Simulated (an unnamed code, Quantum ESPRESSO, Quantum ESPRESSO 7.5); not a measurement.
# Gate doping of F-SiC-H chair, 1 layer

Aim: where the induced charge goes and how the bands change when F-SiC-H chair, 1 layer is doped by a gate.

Calculated with Quantum ESPRESSO 7.5; plane-wave DFT, PBE, GBRV ultrasoft pseudopotentials (geometry by the unnamed code with PAW datasets; geometry under PBE).

### Step 1. Set-up

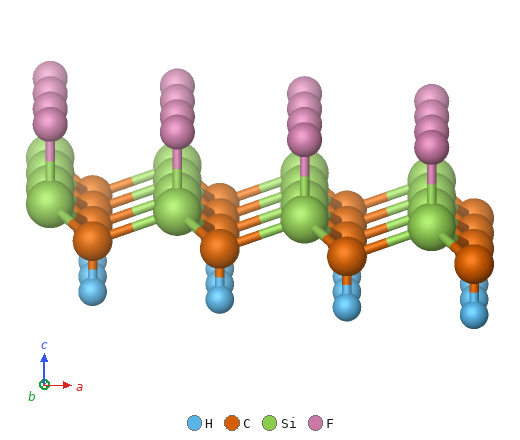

Start, viewed nearly edge on; hydrogen blue, carbon orange, silicon green, fluorine pink. 4×4×1 cells are drawn.

The cell holds 4 atoms: 1 H, 1 C, 1 Si and 1 F. Its edges and angles: a = 3.086 Å, b = 3.086 Å, c = 25.373 Å, α = 90.0°, β = 90.0°, γ = 120.0°. Vacuum lies along c.

This sheet is a model structure: its symmetry is held, and its stability is not tested here.

### Step 2. Geometry from the unnamed code

The geometry comes first, from a plane-wave PAW code, so that the later runs on this slab share one structure.

input.yaml reads:

```yaml
crystal:
  lattice:
    - [3.0855, 0.0, 0.0]
    - [-1.54275, 2.6721213834, 0.0]
    - [0.0, 0.0, 25.3733333333]
  atoms:
    - { symbol: H, position: [0.6666666667, 0.3333333333, 0.4335260116] }
    - { symbol: C, position: [0.6666666667, 0.3333333333, 0.475696269] }
    - { symbol: Si, position: [0.3333333333, 0.6666666667, 0.500262743] }
    - { symbol: F, position: [0.3333333333, 0.6666666667, 0.5664739884] }
kpoints:
  mp_grid: { grid: [12, 12, 1] }
hamiltonian:
  xc: pbe
scf:
  occupations: { method: fermi_dirac, width: 0.05 }
  convergence: { dr2_threshold: 1.0e-08 }
efield:
  axis: 3
  dipole_correction: true
  ramp_position: 0.97
  ramp_width: 0.04
relax:
  f_tol: 0.01
  cell: { fix: [c, alpha, beta] }
output:
  write_potential: true
  write_density: true
  volumetric_format: npy
```

Launch:

```
> dft run input.yaml --threads 2 --pin off --max-ram 4096MiB --backend cpu --events-out ev --progress --plain --runs-dir out
```

Numbers of over 12 decimals in the logs are rounded to 6 here.

Output:

```text
Warning: relax.cell: scf.convergence.dr2_threshold = 1e-8 eV is looser than the 4e-10 eV advised for a relaxation that steers and ends on the stress (1e-10 eV for each atom of the cell: 4). What an SCF threshold leaves in a stress goes as its square root, and in the free energy as the threshold itself, and one threshold admits the most on a small cell: [figures from the program's tests cut] Set scf.convergence.dr2_threshold to 4e-10 eV or tighter. The threshold is an SCF's pass mark: one that does not reach it within its budget of iterations ends unconverged, or closes short of it on a stop that the run arms, and scf.convergence.dr2_threshold's page says what that costs each kind of run
Engine: dft, aarch64-unknown-linux-gnu
Pseudopotentials: kind: paw
Pseudopotential: H, paw, valence charge 1, recommended cutoff 420 eV (normal), H.paw
Pseudopotential: C, paw, valence charge 4, recommended cutoff 420 eV (normal), C.paw
Pseudopotential: Si, paw, valence charge 4, recommended cutoff 420 eV (normal), Si.paw
Pseudopotential: F, paw, valence charge 7, recommended cutoff 420 eV (normal), F.paw
Functional definition: PBE
  parameter kappa = 0.804
  parameter beta = 0.066725
  exchange = pbe_x(kappa = kappa, mu = beta*pi^2/3)
  correlation = pbe_c(beta = beta)
Crystal: 4 atoms, lattice volume = 209.199 Å³
Basis set: ecut = 420 eV, 4093 PW (Γ), exchange–correlation on 48×48×360 points (8 copies of the dense FFT grid, shifted against one another)
Bands: 12, of which v1, the nominal top of the filled ones, is band 8 counted from 1 (7 counted from 0)
Symmetry: 6 space group operations
Space group: P3m1 (ITA 156), of the structure as read, at distance tolerance 5.9e-5 Å
k-points: 19 of 144 (time reversal used)
Non-local potential: H, projectors of the file, l = 0: 2, l = 1: 1
Non-local potential: C, projectors of the file, l = 0: 2, l = 1: 2, l = 2: 1
Non-local potential: Si, projectors of the file, l = 0: 2, l = 1: 2, l = 2: 2
Non-local potential: F, projectors of the file, l = 0: 2, l = 1: 2, l = 2: 1
PAW form: soft (Blöchl's): semilocal exchange-correlation on the pseudo side does not see the compensation charge
PAW one-centre angular grid: H, 110 points (default); XC on 64 Gauss nodes
PAW one-centre angular grid: C, 110 points (default); XC on 64 Gauss nodes
PAW one-centre angular grid: Si, 110 points (default); XC on 64 Gauss nodes
PAW one-centre angular grid: F, 110 points (default); XC on 64 Gauss nodes
Initial density: superposition of atomic densities (neutral atoms: chi_scale 0, normalization atom), corrected by the library's trained network
Initial wavefunctions: pseudopotential atomic-orbital guess
Functional: x = pbe(κ = 0.804, μ = 0.219515), c = pbe(β = 0.066725)
SCF iter   1: F=—  HF=-1712.392477 eV  |F-HF|=—  |Δ(HF+E_count)|=         —  Δρ=1.75e-3  dr2=2.18e-2  ethr=1.77e-3  p=-0.206 e·Å  D=-1.78e-1 V/Å  ΔV_dip=4.52 eV  dr2_dipole=4.84e-4  V_vac-E_F(+/−)=7.29/2.77 eV  ⟨swp⟩=8.5  Hψ=1949  notcnv=0
efield: sawtooth ramp at fractional position 0.9700 (set: `efield.ramp_position`, or a place that a band, a saddle search or an elastic batch's reference lends), width 0.0400; the density the first Hamiltonian is built on has a dipole p = -0.206 e·Å; the dipole correction subtracts the counter field D = -1.78e-1 V/Å, which shifts the + side's vacuum level by +4.52 eV against the − side's; the planar-averaged density in the ramp window peaks in size at 3.1e-6 e/Å³
preconditioner: auto → none  [insulator: Δε(μ)=3.365 eV  Ē_g=11.243 eV  σ=0.050 eV  W_gap=1.00  n_scr=14 (ndim 8)  ℏωp=9.6 eV  f_vac=0.761  D(μ)=0.00/eV (n_scr^D=0)  ε∞_Penn≈1.7]
SCF iter   2: F=—  HF=-1712.395290 eV  |F-HF|=—  |Δ(HF+E_count)|=   2.81e-3  Δρ=1.82e-3  dr2=1.67e-2  ethr=1.37e-4  p=-0.189 e·Å  D=-1.64e-1 V/Å  ΔV_dip=4.15 eV  dr2_dipole=3.12e-3  V_vac-E_F(+/−)=6.83/2.68 eV  ⟨swp⟩=3.5  Hψ=624  notcnv=0
SCF iter   3: F=—  HF=-1712.391327 eV  |F-HF|=—  |Δ(HF+E_count)|=   3.96e-3  Δρ=5.58e-4  dr2=1.21e-3  ethr=1.04e-4  p=-0.210 e·Å  D=-1.82e-1 V/Å  ΔV_dip=4.61 eV  dr2_dipole=3.56e-6  V_vac-E_F(+/−)=7.17/2.56 eV  ⟨swp⟩=3.4  Hψ=433  notcnv=0
SCF iter   4: F=—  HF=-1712.391667 eV  |F-HF|=—  |Δ(HF+E_count)|=   3.39e-4  Δρ=2.49e-4  dr2=1.72e-4  ethr=7.55e-6  p=-0.217 e·Å  D=-1.88e-1 V/Å  ΔV_dip=4.76 eV  dr2_dipole=3.74e-7  V_vac-E_F(+/−)=7.21/2.45 eV  ⟨swp⟩=2.1  Hψ=463  notcnv=0
SCF iter   5: F=—  HF=-1712.391783 eV  |F-HF|=—  |Δ(HF+E_count)|=   1.16e-4  Δρ=7.53e-5  dr2=1.10e-5  ethr=1.07e-6  p=-0.219 e·Å  D=-1.89e-1 V/Å  ΔV_dip=4.80 eV  dr2_dipole=1.28e-8  V_vac-E_F(+/−)=7.22/2.42 eV  ⟨swp⟩=2.1  Hψ=392  notcnv=0
SCF iter   6: F=—  HF=-1712.391825 eV  |F-HF|=—  |Δ(HF+E_count)|=   4.14e-5  Δρ=1.57e-5  dr2=5.69e-7  ethr=6.89e-8  p=-0.219 e·Å  D=-1.90e-1 V/Å  ΔV_dip=4.81 eV  dr2_dipole=2.07e-8  V_vac-E_F(+/−)=7.23/2.42 eV  ⟨swp⟩=2.3  Hψ=430  notcnv=0
SCF iter   7: F=—  HF=-1712.391835 eV  |F-HF|=—  |Δ(HF+E_count)|=   1.06e-5  Δρ=5.33e-6  dr2=3.73e-8  ethr=3.56e-9  p=-0.219 e·Å  D=-1.90e-1 V/Å  ΔV_dip=4.81 eV  dr2_dipole=1.35e-9  V_vac-E_F(+/−)=7.23/2.42 eV  ⟨swp⟩=2.1  Hψ=356  notcnv=0
SCF iter   8: F=-1712.391835 eV  HF=-1712.391835 eV  |F-HF|=2.76e-9  |Δ(HF+E_count)|=   2.10e-8  Δρ=1.09e-6  dr2=4.92e-9  ethr=6.25e-11  p=-0.219 e·Å  D=-1.90e-1 V/Å  ΔV_dip=4.81 eV  dr2_dipole=4.40e-10  V_vac-E_F(+/−)=7.23/2.42 eV  ⟨swp⟩=10.4  Hψ=1590  notcnv=0
SCF 1 converged in 8 iterations: F = -1712.391835 eV  dr2 = 4.92e-9
  greatest PAW one-centre occupation: 0.932 electrons in one spin orbital (limit 2), on the F atom at site 3 (counted from 0), in its partial waves of l = 0
relax step   1: F+E_penalty+E_count = -1712.39183516 eV  Δ(F+E_penalty+E_count) = +0.000e0 eV  max|allowed force component| = 2.419e0 eV/Å  Δτ_max = 0.0000 Å  P = -0.472 GPa  Ω = 209.199 Å³  fix = [c, alpha, beta]  reactions: c -2.673 GPa  (8 SCF iters, accepted)
Crystal: 4 atoms, lattice volume = 214.954 Å³
Basis set: ecut = 420 eV, 4177 PW (Γ), exchange–correlation on 48×48×360 points (8 copies of the dense FFT grid, shifted against one another)
Initial density: handed on by an earlier stage of this run
Initial wavefunctions: those handed on with the density
iter 1 solved again at ethr=4.40e-4 eV; its pass at ethr=3.10e-3 eV (dr2=7.05e-2 eV) is discarded
SCF iter   1: F=—  HF=-1712.537855 eV  |F-HF|=—  |Δ(HF+E_count)|=         —  Δρ=6.34e-3  dr2=7.16e-2  ethr=4.40e-4  p=-0.225 e·Å  D=-1.90e-1 V/Å  ΔV_dip=4.81 eV  dr2_dipole=1.42e-3  V_vac-E_F(+/−)=7.20/2.39 eV  ⟨swp⟩=1.3  Hψ=1924  notcnv=0
[...]
relax step   3: F+E_penalty+E_count = -1712.55608570 eV  Δ(F+E_penalty+E_count) = -3.789e-2 eV  max|allowed force component| = 1.957e-1 eV/Å  Δτ_max = 0.0318 Å  P = +0.037 GPa  Ω = 215.210 Å³  energy of the carried Pulay correction = -3.632e-3 eV  fix = [c, alpha, beta]  reactions: c +0.177 GPa  (8 SCF iters, accepted)
[...]
relax step   4: F+E_penalty+E_count = -1712.55690170 eV  Δ(F+E_penalty+E_count) = -8.160e-4 eV  max|allowed force component| = 2.699e-2 eV/Å  Δτ_max = 0.0048 Å  P = -0.016 GPa  Ω = 214.977 Å³  energy of the carried Pulay correction = -3.493e-3 eV  fix = [c, alpha, beta]  reactions: c -0.037 GPa  (6 SCF iters, accepted)
[...]
relax step   5: F+E_penalty+E_count = -1712.55692581 eV  Δ(F+E_penalty+E_count) = -2.411e-5 eV  max|allowed force component| = 1.562e-3 eV/Å  Δτ_max = 0.0006 Å  P = -0.002 GPa  Ω = 214.957 Å³  energy of the carried Pulay correction = -3.482e-3 eV  fix = [c, alpha, beta]  reactions: c +0.000 GPa  (5 SCF iters, accepted)
Initial wavefunctions: pseudopotential atomic-orbital guess (no wavefunctions were taken with the density)
iter 1 solved again at ethr=1.23e-6 eV; its pass at ethr=3.10e-3 eV (dr2=1.97e-4 eV) is discarded
SCF iter   1: F=—  HF=-1712.560598 eV  |F-HF|=—  |Δ(HF+E_count)|=         —  Δρ=1.36e-4  dr2=5.02e-6  ethr=1.23e-6  p=-0.200 e·Å  D=-1.68e-1 V/Å  ΔV_dip=4.27 eV  dr2_dipole=1.53e-9  V_vac-E_F(+/−)=6.84/2.57 eV  ⟨swp⟩=3.7  Hψ=2628  notcnv=0
efield: sawtooth ramp at fractional position 0.9700 (set: `efield.ramp_position`, or a place that a band, a saddle search or an elastic batch's reference lends), width 0.0400; the density the first Hamiltonian is built on has a dipole p = -0.200 e·Å; the dipole correction subtracts the counter field D = -1.68e-1 V/Å, which shifts the + side's vacuum level by +4.27 eV against the − side's; the planar-averaged density in the ramp window peaks in size at 3.4e-6 e/Å³
preconditioner: auto → none  [insulator: Δε(μ)=3.505 eV  Ē_g=11.413 eV  σ=0.050 eV  W_gap=1.00  n_scr=14 (ndim 8)  ℏωp=9.5 eV  f_vac=0.772  D(μ)=0.00/eV (n_scr^D=0)  ε∞_Penn≈1.7]
SCF iter   2: F=—  HF=-1712.561241 eV  |F-HF|=—  |Δ(HF+E_count)|=   6.43e-4  Δρ=6.06e-5  dr2=1.46e-6  ethr=3.14e-8  p=-0.200 e·Å  D=-1.68e-1 V/Å  ΔV_dip=4.27 eV  dr2_dipole=8.98e-9  V_vac-E_F(+/−)=6.83/2.57 eV  ⟨swp⟩=2.1  Hψ=382  notcnv=0
SCF iter   3: F=—  HF=-1712.561418 eV  |F-HF|=—  |Δ(HF+E_count)|=   1.77e-4  Δρ=3.07e-5  dr2=5.22e-7  ethr=9.10e-9  p=-0.200 e·Å  D=-1.68e-1 V/Å  ΔV_dip=4.27 eV  dr2_dipole=3.18e-8  V_vac-E_F(+/−)=6.83/2.56 eV  ⟨swp⟩=2.5  Hψ=380  notcnv=0
SCF iter   4: F=—  HF=-1712.561489 eV  |F-HF|=—  |Δ(HF+E_count)|=   7.06e-5  Δρ=7.07e-6  dr2=1.92e-7  ethr=3.27e-9  p=-0.200 e·Å  D=-1.68e-1 V/Å  ΔV_dip=4.27 eV  dr2_dipole=2.30e-8  V_vac-E_F(+/−)=6.83/2.56 eV  ⟨swp⟩=2.1  Hψ=394  notcnv=0
iter 5 met the thresholds in force, and the SCF goes on: an eigenvalue changes by 19.28 meV, over its tolerance of 3.16 meV (output.eigenvalues, Limitations)
SCF iter   5: F=-1712.561495 eV  HF=-1712.561494 eV  |F-HF|=1.35e-6  |Δ(HF+E_count)|=   4.62e-6  Δρ=2.05e-6  dr2=2.27e-9  ethr=6.25e-11  p=-0.200 e·Å  D=-1.68e-1 V/Å  ΔV_dip=4.27 eV  dr2_dipole=1.49e-16  V_vac-E_F(+/−)=6.83/2.56 eV  ⟨swp⟩=12.6  Hψ=2098  notcnv=0
iter 6 met the thresholds in force, and the SCF goes on: an eigenvalue changes by 3.41 meV, over its tolerance of 3.16 meV (output.eigenvalues, Limitations)
SCF iter   6: F=-1712.561495 eV  HF=-1712.561495 eV  |F-HF|=2.02e-7  |Δ(HF+E_count)|=   1.15e-6  Δρ=6.37e-7  dr2=2.55e-10  ethr=1.42e-11  p=-0.200 e·Å  D=-1.68e-1 V/Å  ΔV_dip=4.27 eV  dr2_dipole=3.89e-12  V_vac-E_F(+/−)=6.83/2.56 eV  ⟨swp⟩=9.1  Hψ=1775  notcnv=0
Mixer restart at iter 6: flushing history
SCF iter   7: F=-1712.561495 eV  HF=-1712.561495 eV  |F-HF|=2.12e-10  |Δ(HF+E_count)|=   2.02e-7  Δρ=1.93e-7  dr2=2.17e-10  ethr=1.60e-12  p=-0.200 e·Å  D=-1.68e-1 V/Å  ΔV_dip=4.27 eV  dr2_dipole=2.11e-11  V_vac-E_F(+/−)=6.83/2.56 eV  ⟨swp⟩=7.6  Hψ=1579  notcnv=0
SCF 6 converged in 7 iterations: F = -1712.561495 eV  dr2 = 2.17e-10
relax step   6: F+E_penalty+E_count = -1712.56149502 eV  Δ(F+E_penalty+E_count) = -4.569e-3 eV  max|allowed force component| = 2.096e-3 eV/Å  Δτ_max = 0.0000 Å  P = +0.030 GPa  Ω = 214.957 Å³  fix = [c, alpha, beta]  reactions: c -0.002 GPa  stress off target by 4.65e-2 GPa on what of the cell is left free  SCF on the basis re-selected at this cell (its energy is not comparable with the rows above)  (7 SCF iters)
basis re-selected at this cell: Δ(F+E_penalty+E_count) = -4.569e-3 eV, ΔP = +0.032 GPa vs the last step (what re-selecting the basis moved, of the pressure what is left beyond the Pulay correction that the steps carried, after the strain that the cell walked since its last selection, with what the two solves' SCF thresholds leave and, on support functions, any second-order correction that the steps lacked; it is no m [...]
SCF converged after 7 iterations
an eigenvalue changed by more than its tolerance at an iteration that met the thresholds in force, so the SCF went on 2 times, its first undamped step at iteration 6: the last check found none over its tolerance
Free energy (F): -1712.561495 eV
Harris-Foulkes:  -1712.561495 eV  (|F-HF|=2.12e-10)
Internal energy: -1712.561495 eV  (E = F + TS)
E sigma→0 (E₀):  -1712.561495 eV
Fermi energy:    -2.674870 eV
Dipole field:    D = -0.168219 V/Å  (p = -0.199831 e·Å, saw-weighted, corrected)
Work function:   Φ+ = 6.8300 eV   Φ− = 2.5617 eV
Levels:          The Fermi level and band energies are counted from a zero that moves with the ramp; work functions are not
--- Per-component energies (eV) ---
  E_band       = -186.760798
  E_kinetic    = 355.339709
  E_local      = -9026.013242  (includes V_loc(G=0)·N_el)
  E_nonlocal   = 126.318867
  E_hartree    = 4326.758540
  E_xc         = -193.273246
  E_vxc        = -221.798214  (∫ρ·V_xc dr)
  E_paw        = -813.221532  (= ΣΔE_a)
  E_vpaw       = -76.078917  (= ΣTr[D̂ρ^β])
  E_aug_tail   = 0.000800  (compensation charges beyond the density's cutoff)
  E_efield     = 0.016808  (sawtooth field / dipole correction)
  E_vefield    = 1.953819  (∫n·V_field dr)
  E_ewald      = 3511.511801
  E_smearing   = -0.000000  (= −TS)
  E_closure    = 0.000000  (closes the sum)
  Σ components = -1712.561495   (vs F -1712.561495, Δ=0.00e0)
--- Forces (eV/Å), atoms counted from 1 ---
  atom   1  H      0.00000000    -0.00000000     0.00182087
  atom   2  C      0.00000000     0.00000000    -0.00210230
  atom   3  Si    -0.00000000    -0.00000000     0.00053371
  atom   4  F      0.00000000     0.00000000    -0.00027649
  max |Σ_I F_I| component: 2.42e-5 eV/Å
--- Stress (GPa, compression-positive) ---
        0.046534       0.000000      -0.000000
        0.000000       0.046534       0.000000
       -0.000000       0.000000      -0.001883
  P = ⅓ Tr σ = 0.0304 GPa (0.304 kbar)
--- Band table (eV; the first three rows and the last of 19) ---
  k-point 0: bands = [... 4 lower, -7.5214, -7.5214, -4.4531, -4.4531, -0.9259, 0.2220, 0.8780, 1.2112]
  k-point 1: bands = [... 4 lower, -7.5675, -7.5494, -4.9739, -4.5765, -0.7902, 0.3633, 1.1379, 1.4093]
  k-point 2: bands = [... 4 lower, -7.6913, -7.6271, -6.0760, -4.8782, -0.3950, 0.7843, 1.3963, 1.7963]
  k-point 18: bands = [... 4 lower, -9.2328, -8.6500, -7.4875, -7.0564, 2.3087, 2.6812, 4.0338, 5.0885]
--- Relaxed structure (5 steps of the walk, 5 accepted, 1 SCFs on fresh bases) ---
  F+E_penalty+E_count = -1712.56149502 eV   max|allowed force component| = 2.096e-3 eV/Å   (the final SCF, on the basis selected at the relaxed cell)
  cell:  # Å, volume = 214.9565 Å³
    - [3.127672, 0, 0]
    - [-1.563836, 2.708644, 0]
    - [0, 0, 25.3733333333]
  atoms:
    - { symbol: H, position: [0.666667, 0.333333, 0.434481] }
    - { symbol: C, position: [0.666667, 0.333333, 0.478120] }
    - { symbol: Si, position: [0.333333, 0.666667, 0.500196] }
    - { symbol: F, position: [0.333333, 0.666667, 0.563162] }
```

It took 16 s on 2 threads of Arm Neoverse V2, shared host; peak memory 0.41 GiB.

Step by step:

| step | energy less that of the first step (eV) | largest force component (eV/Å) | pressure (GPa) | volume (Å³) |
| --- | --- | --- | --- | --- |
| 1 | 0.0000 | 2.4190 | -0.47 | 209.20 |
| 2 | -0.1264 | 1.5540 | -0.42 | 214.95 |
| 3 | -0.1643 | 0.1957 | 0.04 | 215.21 |
| 4 | -0.1651 | 0.0270 | -0.02 | 214.98 |
| 5 | -0.1651 | 0.0016 | 0.00 | 214.96 |
| 6* | -0.1697 | 0.0021 | 0.03 | 214.96 |

Relaxation steps marked * repeat the geometry before them on a plane-wave basis chosen anew for their cell, so energy and pressure can jump there.

Forces are held to the 6 operations that the run works with; a distortion that breaks them can't arise in this run.

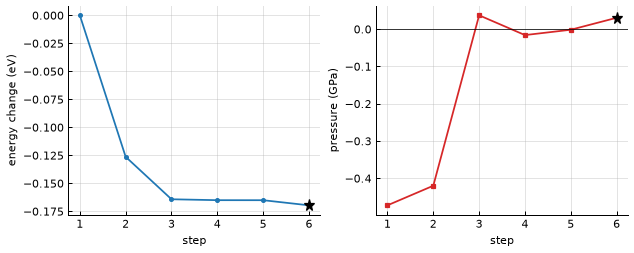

Energy and pressure along the relaxation. Stars mark steps on a basis chosen anew.

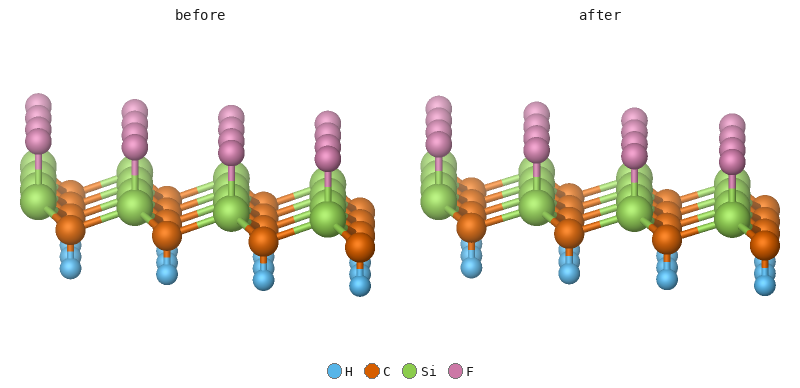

The structure before and after the relaxation, drawn at the same scale.

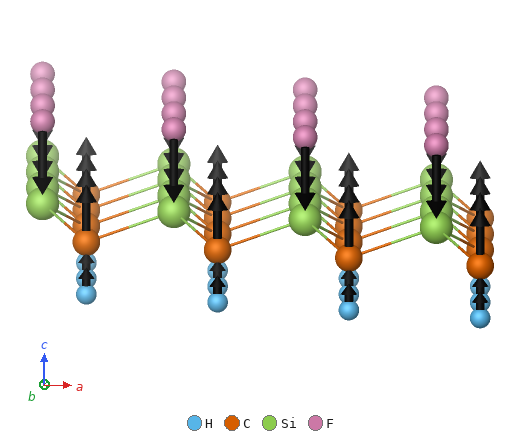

Displacements in the relaxation, exaggerated, measured against the changing cell; the longest in the cell stands for 0.08 Å. 4×4×1 cells are drawn.

```csv
cell as run,before,after,change
a (Å),3.086,3.128,+1.4 %
b (Å),3.086,3.128,+1.4 %
```

The atoms that moved most (Å, along periodic axes as changes of fractional coordinates times the final cell, across vacuum about the mean position):

```csv
atom,dx,dy,dz,length
F4,0.000,0.000,-0.084,0.084
C2,0.000,0.000,0.061,0.061
H1,0.000,0.000,0.024,0.024
```

Numbers from this step:

```
free energy                                                      : -1712.5615 eV
Fermi energy                                                     : -2.675 eV
gap by band count                                                : 3.527 eV
symmetry operations                                              : 6
dipole along the normal                                          : -0.1998 e·Å
vacuum level at the upper face over a Fermi level inside the gap : 6.830 eV
vacuum level at the lower face over a Fermi level inside the gap : 2.562 eV
```

(Continued in part 2 of 7.)

[Logs are printed without paths, hosts, clocks, repeated set-up lines and the standing remarks that a program may print on its own settings, such as how far it seeks lower states.]

[Hosts, paths, dates, database ids (printed as entryN), source tags and the programs' standing remarks are cut or masked in the printed files.]

[Maps of the electrostatic potential energy from the unnamed code leave out the sawtooth potential of an applied field or a dipole correction, so their vacuum need not be flat; planar profiles and work functions include it.]
